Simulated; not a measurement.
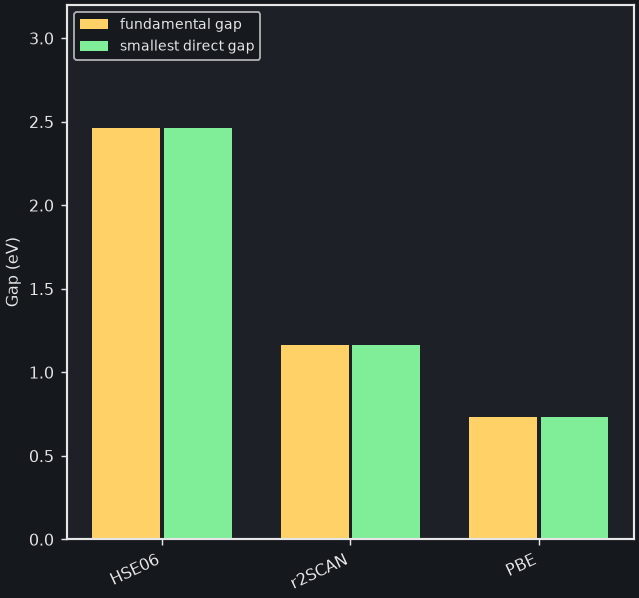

Gaps of ZnO, space group F-43m, 2 atoms in the cell, zincblende type, hydrostatic strain −0.9%, at several levels of theory on one cell (plane waves and PAW; edges over the mesh and the special points).

### How does the gap depend on the level, and does its kind change?

In rising order: PBE 0.73 eV, r2SCAN 1.16 eV and HSE06 2.46 eV. It is direct at every level.

Time and hardware: 3 timed runs behind this (inputs of 2 atoms) took 1.1 to 22 s of wall time each, on 4 threads (processor not recorded). The program was a development build.
